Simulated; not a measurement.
# Be started in the widest void in rocksalt MgO, 65 atoms, charge +2, part 2 of 2

PAW. The steps go on from the part before.

## 4. Elastic band between the two sites

in.yaml

```yaml
crystal:
  lattice:
    - [8.428808, 0.000000, 0.000000]
    - [0.000000, 8.428808, 0.000000]
    - [0.000000, 0.000000, 8.428808]
  atoms:
    - { symbol: O, position: [0.251033, 0.002419, 0.002458] }
    - { symbol: O, position: [0.249298, 0.996951, 0.500885] }
    - { symbol: O, position: [0.249345, 0.500826, 0.996944] }
    - { symbol: O, position: [0.263219, 0.486922, 0.487022] }
    - { symbol: O, position: [0.749837, 0.000322, 0.000405] }
    - { symbol: O, position: [0.747706, 0.002482, 0.499165] }
    - { symbol: O, position: [0.747737, 0.499139, 0.002517] }
    - { symbol: O, position: [0.753278, 0.500843, 0.500866] }
    - { symbol: O, position: [0.002361, 0.251106, 0.002458] }
    - { symbol: O, position: [0.996854, 0.249428, 0.500861] }
    - { symbol: O, position: [0.000286, 0.749933, 0.000387] }
    - { symbol: O, position: [0.002341, 0.747826, 0.499204] }
    - { symbol: O, position: [0.500721, 0.249377, 0.997004] }
    - { symbol: O, position: [0.486777, 0.263365, 0.486937] }
    - { symbol: O, position: [0.499038, 0.747848, 0.002467] }
    - { symbol: O, position: [0.500811, 0.753390, 0.500940] }
    - { symbol: O, position: [0.002297, 0.002397, 0.251274] }
    - { symbol: O, position: [0.000203, 0.000292, 0.749906] }
    - { symbol: O, position: [0.996903, 0.500848, 0.249407] }
    - { symbol: O, position: [0.002324, 0.499185, 0.747911] }
    - { symbol: O, position: [0.500704, 0.996957, 0.249438] }
    - { symbol: O, position: [0.499083, 0.002474, 0.747903] }
    - { symbol: O, position: [0.486748, 0.486932, 0.263442] }
    - { symbol: O, position: [0.500850, 0.500847, 0.753414] }
    - { symbol: O, position: [0.263384, 0.263499, 0.263573] }
    - { symbol: O, position: [0.249316, 0.249410, 0.753374] }
    - { symbol: O, position: [0.249331, 0.753304, 0.249472] }
    - { symbol: O, position: [0.251134, 0.747837, 0.747858] }
    - { symbol: O, position: [0.753213, 0.249433, 0.249394] }
    - { symbol: O, position: [0.747767, 0.251195, 0.747895] }
    - { symbol: O, position: [0.747720, 0.747796, 0.251197] }
    - { symbol: O, position: [0.749817, 0.749892, 0.749960] }
    - { symbol: Mg, position: [0.000048, 0.000120, 0.000138] }
    - { symbol: Mg, position: [0.996402, 0.996436, 0.500905] }
    - { symbol: Mg, position: [0.996336, 0.500883, 0.996527] }
    - { symbol: Mg, position: [0.998451, 0.499546, 0.499587] }
    - { symbol: Mg, position: [0.500786, 0.996453, 0.996478] }
    - { symbol: Mg, position: [0.499485, 0.998438, 0.499641] }
    - { symbol: Mg, position: [0.499477, 0.499590, 0.998535] }
    - { symbol: Mg, position: [0.521704, 0.521841, 0.521844] }
    - { symbol: Mg, position: [0.250571, 0.250716, 0.998489] }
    - { symbol: Mg, position: [0.228486, 0.228545, 0.521677] }
    - { symbol: Mg, position: [0.249273, 0.753783, 0.996506] }
    - { symbol: Mg, position: [0.250598, 0.751703, 0.499585] }
    - { symbol: Mg, position: [0.753657, 0.249433, 0.996526] }
    - { symbol: Mg, position: [0.751600, 0.250713, 0.499667] }
    - { symbol: Mg, position: [0.750065, 0.750195, 0.000167] }
    - { symbol: Mg, position: [0.753849, 0.753879, 0.501017] }
    - { symbol: Mg, position: [0.250604, 0.998453, 0.250680] }
    - { symbol: Mg, position: [0.249303, 0.996427, 0.753822] }
    - { symbol: Mg, position: [0.228534, 0.521610, 0.228560] }
    - { symbol: Mg, position: [0.250601, 0.499573, 0.751696] }
    - { symbol: Mg, position: [0.753674, 0.996456, 0.249437] }
    - { symbol: Mg, position: [0.750088, 0.000153, 0.750226] }
    - { symbol: Mg, position: [0.751605, 0.499567, 0.250813] }
    - { symbol: Mg, position: [0.753758, 0.500935, 0.753904] }
    - { symbol: Mg, position: [0.998301, 0.250670, 0.250719] }
    - { symbol: Mg, position: [0.996316, 0.249390, 0.753827] }
    - { symbol: Mg, position: [0.996326, 0.753813, 0.249396] }
    - { symbol: Mg, position: [0.000074, 0.750169, 0.750238] }
    - { symbol: Mg, position: [0.521500, 0.228586, 0.228630] }
    - { symbol: Mg, position: [0.499467, 0.250746, 0.751785] }
    - { symbol: Mg, position: [0.499505, 0.751733, 0.250776] }
    - { symbol: Mg, position: [0.500840, 0.753870, 0.753919] }
    - { symbol: Be, position: [0.375094, 0.375229, 0.375323] }
  symmetry: { detect: false }
kpoints:
  mp_grid: { grid: [1, 1, 1], shift: [0.25, 0.25, 0.25] }
hamiltonian:
  xc: pbesol
total_charge: 2
scf:
  occupations: { method: fermi_dirac, width: 0.01 }
neb:
  images: 5
  f_tol: 0.06
  max_iterations: 90
  relax_end_points: true
  final_atoms:
    - { symbol: O, position: [0.251033, 0.002419, 0.002458] }
    - { symbol: O, position: [0.249298, 0.996951, 0.500885] }
    - { symbol: O, position: [0.249345, 0.500826, 0.996944] }
    - { symbol: O, position: [0.263219, 0.486922, 0.487022] }
    - { symbol: O, position: [0.749837, 0.000322, 0.000405] }
    - { symbol: O, position: [0.747706, 0.002482, 0.499165] }
    - { symbol: O, position: [0.747737, 0.499139, 0.002517] }
    - { symbol: O, position: [0.753278, 0.500843, 0.500866] }
    - { symbol: O, position: [0.002361, 0.251106, 0.002458] }
    - { symbol: O, position: [0.996854, 0.249428, 0.500861] }
    - { symbol: O, position: [0.000286, 0.749933, 0.000387] }
    - { symbol: O, position: [0.002341, 0.747826, 0.499204] }
    - { symbol: O, position: [0.500721, 0.249377, 0.997004] }
    - { symbol: O, position: [0.486777, 0.263365, 0.486937] }
    - { symbol: O, position: [0.499038, 0.747848, 0.002467] }
    - { symbol: O, position: [0.500811, 0.753390, 0.500940] }
    - { symbol: O, position: [0.002297, 0.002397, 0.251274] }
    - { symbol: O, position: [0.000203, 0.000292, 0.749906] }
    - { symbol: O, position: [0.996903, 0.500848, 0.249407] }
    - { symbol: O, position: [0.002324, 0.499185, 0.747911] }
    - { symbol: O, position: [0.500704, 0.996957, 0.249438] }
    - { symbol: O, position: [0.499083, 0.002474, 0.747903] }
    - { symbol: O, position: [0.486748, 0.486932, 0.263442] }
    - { symbol: O, position: [0.500850, 0.500847, 0.753414] }
    - { symbol: O, position: [0.263384, 0.263499, 0.263573] }
    - { symbol: O, position: [0.249316, 0.249410, 0.753374] }
    - { symbol: O, position: [0.249331, 0.753304, 0.249472] }
    - { symbol: O, position: [0.251134, 0.747837, 0.747858] }
    - { symbol: O, position: [0.753213, 0.249433, 0.249394] }
    - { symbol: O, position: [0.747767, 0.251195, 0.747895] }
    - { symbol: O, position: [0.747720, 0.747796, 0.251197] }
    - { symbol: O, position: [0.749817, 0.749892, 0.749960] }
    - { symbol: Mg, position: [0.000048, 0.000120, 0.000138] }
    - { symbol: Mg, position: [0.996402, 0.996436, 0.500905] }
    - { symbol: Mg, position: [0.996336, 0.500883, 0.996527] }
    - { symbol: Mg, position: [0.998451, 0.499546, 0.499587] }
    - { symbol: Mg, position: [0.500786, 0.996453, 0.996478] }
    - { symbol: Mg, position: [0.499485, 0.998438, 0.499641] }
    - { symbol: Mg, position: [0.499477, 0.499590, 0.998535] }
    - { symbol: Mg, position: [0.521704, 0.521841, 0.521844] }
    - { symbol: Mg, position: [0.250571, 0.250716, 0.998489] }
    - { symbol: Mg, position: [0.228486, 0.228545, 0.521677] }
    - { symbol: Mg, position: [0.249273, 0.753783, 0.996506] }
    - { symbol: Mg, position: [0.250598, 0.751703, 0.499585] }
    - { symbol: Mg, position: [0.753657, 0.249433, 0.996526] }
    - { symbol: Mg, position: [0.751600, 0.250713, 0.499667] }
    - { symbol: Mg, position: [0.750065, 0.750195, 0.000167] }
    - { symbol: Mg, position: [0.753849, 0.753879, 0.501017] }
    - { symbol: Mg, position: [0.250604, 0.998453, 0.250680] }
    - { symbol: Mg, position: [0.249303, 0.996427, 0.753822] }
    - { symbol: Mg, position: [0.228534, 0.521610, 0.228560] }
    - { symbol: Mg, position: [0.250601, 0.499573, 0.751696] }
    - { symbol: Mg, position: [0.753674, 0.996456, 0.249437] }
    - { symbol: Mg, position: [0.750088, 0.000153, 0.750226] }
    - { symbol: Mg, position: [0.751605, 0.499567, 0.250813] }
    - { symbol: Mg, position: [0.753758, 0.500935, 0.753904] }
    - { symbol: Mg, position: [0.998301, 0.250670, 0.250719] }
    - { symbol: Mg, position: [0.996316, 0.249390, 0.753827] }
    - { symbol: Mg, position: [0.996326, 0.753813, 0.249396] }
    - { symbol: Mg, position: [0.000074, 0.750169, 0.750238] }
    - { symbol: Mg, position: [0.521500, 0.228586, 0.228630] }
    - { symbol: Mg, position: [0.499467, 0.250746, 0.751785] }
    - { symbol: Mg, position: [0.499505, 0.751733, 0.250776] }
    - { symbol: Mg, position: [0.500840, 0.753870, 0.753919] }
    - { symbol: Be, position: [0.375094, 0.375229, 0.625323] }
```

Command:

```sh
> dft run in.yaml --threads 8 --pin off --max-ram 118750MiB --runs-dir r --events-out ev --progress --plain --backend cuda --devices 0, --max-vram 170GiB
```

Only the run's report was kept, not its log:

```tsv
item	value
plane waves	11753
k points	1
bands	321
electrons	512
SCF iterations of the last step	6
free energy (eV)	-79335.4154
E at zero smearing (eV)	-79335.4154
Fermi energy (eV)	10.679
largest force (eV/Å)	0.029 on atom 65
```

Run time: 32 s. Hardware: 1 × NVIDIA GB200 with 8 threads of Arm Neoverse-V2, shared host; peak host memory 2.2 GiB.

Images of the final band:

```tsv
image	path (Å)	energy (eV)	Be65: x	y	z (Å)
0	0.00	0.000	3.162	3.163	3.164
1	0.53	0.443	3.232	3.236	3.426
2	1.06	1.476	3.327	3.328	3.772
3	1.59	2.333	3.352	3.351	4.215
4	2.13	1.475	3.325	3.326	4.661
5	2.66	0.441	3.229	3.232	5.007
6	3.19	0.000	3.160	3.161	5.269
```

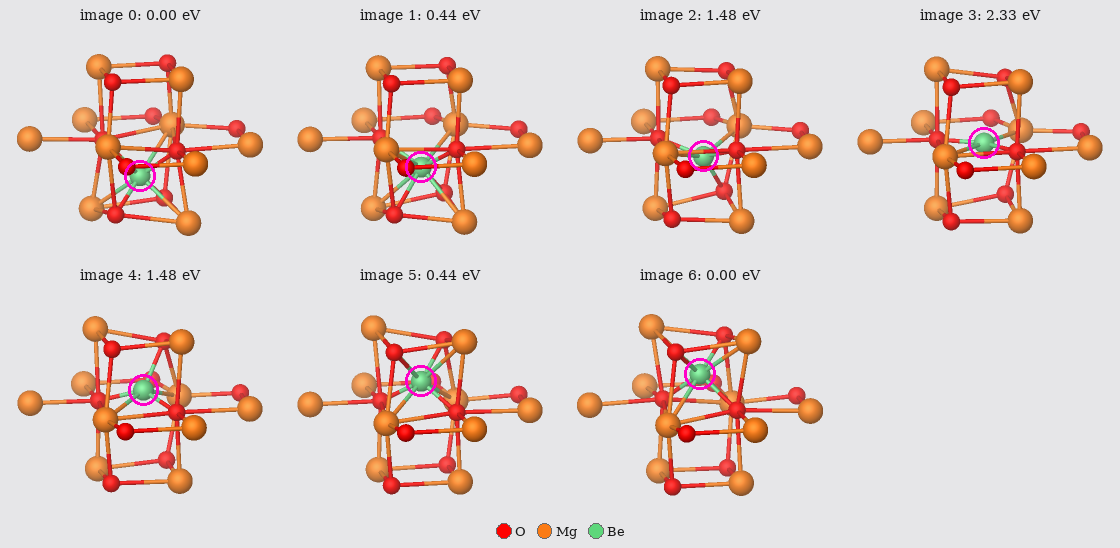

The atoms about the path in each image; Be65 is ringed.

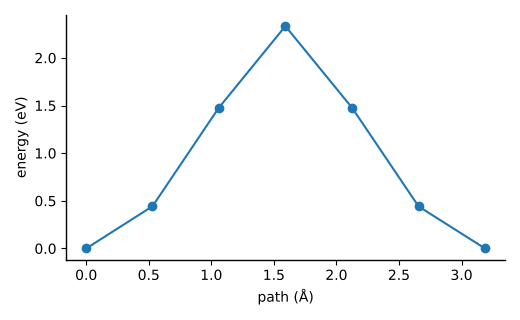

Energy along the path.

At the highest image the nearest atoms to Be65 are O4 at 1.48 Å, O14 at 1.48 Å, Mg40 at 2.01 Å, Mg42 at 2.13 Å, O24 at 2.14 Å.

The barrier read from these images is 2.33 eV, at the single k point (¼, ¼, ¼) in a cell of 65 atoms.

## 5. HSE06 on the same atoms

in.yaml

```yaml
crystal:
  lattice:
    - [8.428808, 0.000000, 0.000000]
    - [0.000000, 8.428808, 0.000000]
    - [0.000000, 0.000000, 8.428808]
  atoms:
    - { symbol: O, position: [0.249087, 0.997915, 0.000167] }
    - { symbol: O, position: [0.245831, 0.992571, 0.500155] }
    - { symbol: O, position: [0.254931, 0.497424, 0.000212] }
    - { symbol: O, position: [0.245336, 0.485896, 0.499996] }
    - { symbol: O, position: [0.747194, 0.998780, 0.000180] }
    - { symbol: O, position: [0.748596, 0.006018, 0.500215] }
    - { symbol: O, position: [0.743926, 0.499483, 0.000182] }
    - { symbol: O, position: [0.771895, 0.499885, 0.500311] }
    - { symbol: O, position: [0.997813, 0.249175, 0.000159] }
    - { symbol: O, position: [0.992359, 0.245958, 0.500158] }
    - { symbol: O, position: [0.998678, 0.747280, 0.000187] }
    - { symbol: O, position: [0.005931, 0.748661, 0.500214] }
    - { symbol: O, position: [0.497328, 0.255014, 0.000219] }
    - { symbol: O, position: [0.485964, 0.245266, 0.499995] }
    - { symbol: O, position: [0.499382, 0.744014, 0.000178] }
    - { symbol: O, position: [0.499710, 0.772093, 0.500314] }
    - { symbol: O, position: [0.997712, 0.997814, 0.250200] }
    - { symbol: O, position: [0.997698, 0.997813, 0.750161] }
    - { symbol: O, position: [0.001975, 0.498192, 0.248217] }
    - { symbol: O, position: [0.002047, 0.498225, 0.752156] }
    - { symbol: O, position: [0.498088, 0.002101, 0.248186] }
    - { symbol: O, position: [0.498128, 0.002165, 0.752186] }
    - { symbol: O, position: [0.494735, 0.494786, 0.286088] }
    - { symbol: O, position: [0.494333, 0.494385, 0.713866] }
    - { symbol: O, position: [0.247476, 0.247533, 0.253874] }
    - { symbol: O, position: [0.247461, 0.247533, 0.746490] }
    - { symbol: O, position: [0.251080, 0.746006, 0.250764] }
    - { symbol: O, position: [0.251103, 0.745951, 0.749615] }
    - { symbol: O, position: [0.745913, 0.251167, 0.250766] }
    - { symbol: O, position: [0.745870, 0.251181, 0.749613] }
    - { symbol: O, position: [0.747035, 0.747125, 0.254470] }
    - { symbol: O, position: [0.747021, 0.747118, 0.745930] }
    - { symbol: Mg, position: [0.997772, 0.997856, 0.000183] }
    - { symbol: Mg, position: [0.996390, 0.996520, 0.500174] }
    - { symbol: Mg, position: [0.000130, 0.498551, 0.000181] }
    - { symbol: Mg, position: [0.003115, 0.497909, 0.500191] }
    - { symbol: Mg, position: [0.498441, 0.000250, 0.000179] }
    - { symbol: Mg, position: [0.497821, 0.003219, 0.500189] }
    - { symbol: Mg, position: [0.499293, 0.499368, 0.000481] }
    - { symbol: Mg, position: [0.565710, 0.565990, 0.500274] }
    - { symbol: Mg, position: [0.246699, 0.246790, 0.000153] }
    - { symbol: Mg, position: [0.218665, 0.218877, 0.500065] }
    - { symbol: Mg, position: [0.248496, 0.748539, 0.000178] }
    - { symbol: Mg, position: [0.250292, 0.752728, 0.500208] }
    - { symbol: Mg, position: [0.748437, 0.248610, 0.000179] }
    - { symbol: Mg, position: [0.752579, 0.250385, 0.500207] }
    - { symbol: Mg, position: [0.749551, 0.749625, 0.000235] }
    - { symbol: Mg, position: [0.770221, 0.770273, 0.500260] }
    - { symbol: Mg, position: [0.247367, 0.996448, 0.247190] }
    - { symbol: Mg, position: [0.247385, 0.996485, 0.753137] }
    - { symbol: Mg, position: [0.245709, 0.498247, 0.245680] }
    - { symbol: Mg, position: [0.245765, 0.498254, 0.754670] }
    - { symbol: Mg, position: [0.748494, 0.001249, 0.248214] }
    - { symbol: Mg, position: [0.748477, 0.001303, 0.752186] }
    - { symbol: Mg, position: [0.757627, 0.497607, 0.247803] }
    - { symbol: Mg, position: [0.757698, 0.497587, 0.752664] }
    - { symbol: Mg, position: [0.996326, 0.247472, 0.247189] }
    - { symbol: Mg, position: [0.996364, 0.247490, 0.753137] }
    - { symbol: Mg, position: [0.001160, 0.748580, 0.248189] }
    - { symbol: Mg, position: [0.001215, 0.748568, 0.752214] }
    - { symbol: Mg, position: [0.498163, 0.245783, 0.245630] }
    - { symbol: Mg, position: [0.498167, 0.245835, 0.754722] }
    - { symbol: Mg, position: [0.497507, 0.757768, 0.247785] }
    - { symbol: Mg, position: [0.497486, 0.757843, 0.752679] }
    - { symbol: Be, position: [0.397650, 0.397591, 0.500131] }
  symmetry: { detect: false }
kpoints:
  mp_grid: { grid: [1, 1, 1], shift: [0.25, 0.25, 0.25] }
hamiltonian:
  xc: hse06
total_charge: 2
scf:
  occupations: { method: fermi_dirac, width: 0.01 }
output:
  forces: true
  eigenvalues: true
  populations: true
  charged_corrections: { epsilon: 9.8 }
  eigenstates: { kpoints: [[0.25, 0.25, 0.25]], e_range: [-6.0, 6.0], localisation: true }
```

Command:

```sh
> dft run in.yaml --threads 8 --pin off --max-ram 118750MiB --runs-dir r --events-out ev --progress --plain --backend cuda --devices 0, --max-vram 170GiB
```

From the report of the run (the log itself wasn't saved):

```tsv
item	value
plane waves	11753
k points	1
bands	321
electrons	512
SCF iterations	14
outer exchange loops	2
free energy (eV)	-79929.0052
E at zero smearing (eV)	-79929.0052
Fermi energy (eV)	10.462
largest force (eV/Å)	0.299 on atom 14
monopole term (eV)	0.989
```

It took 9.3 s on 1 × NVIDIA GB200 with 8 threads of Arm Neoverse-V2, shared host; peak host memory 2.6 GiB.

Spacing of the frontier levels at the single k point (¼, ¼, ¼): 7.17 eV (6.878 to 14.045 eV).

The states next to the gap (eigenstates.tsv), from the top filled level:

```tsv
level (eV)	spin	filling	atoms sharing it	main element	its share	largest atom
-0.38	both	2.00	26.5	O	0.92	–
-0.37	both	2.00	21.5	O	0.92	–
-0.32	both	2.00	24.2	O	0.93	–
-0.31	both	2.00	22.5	O	0.93	–
-0.31	both	2.00	26.8	O	0.93	–
-0.03	both	2.00	29.5	O	0.93	–
0.00	both	2.00	30.2	O	0.94	–
7.17	both	0.00	33.6	O	0.49	–
```

## 6. What came out

This closing draws on all 2 parts.

```
                   level         time  top filled to lowest empty (eV)
      PBEsol, relaxation  3.6 s (GPU)                             5.59
                   HSE06  8.8 s (GPU)                             7.46
HSE06, at the band's top  9.3 s (GPU)                             7.17
```

| quantity | value |
| --- | --- |
| relaxation | 5 recorded steps, 7.79 eV gained |
| largest shift | 0.33 Å (Mg51 and others alike) |
| barrier forwards, backwards | 2.33, 2.33 eV |
| jump | Be by 2.11 Å |
| band iterations | 20 |
| top less start by HSE06 | 2.45 eV |

Relaxation gains 7.79 eV, with shifts up to 0.33 Å (Mg51 and others alike). The PBEsol barrier is 2.33 eV forwards and 2.33 eV back, about 90 times kT at 300 K, without charge corrections. The cell's size and k points aren't converged for it. The top is a first-order saddle. On the same two geometries HSE06 gives 2.45 eV. At the same k points, PBEsol gives a spacing 1.87 eV smaller than the 7.46 eV of HSE06. In a defect cell this spacing can involve defect levels, so it need not be the gap.
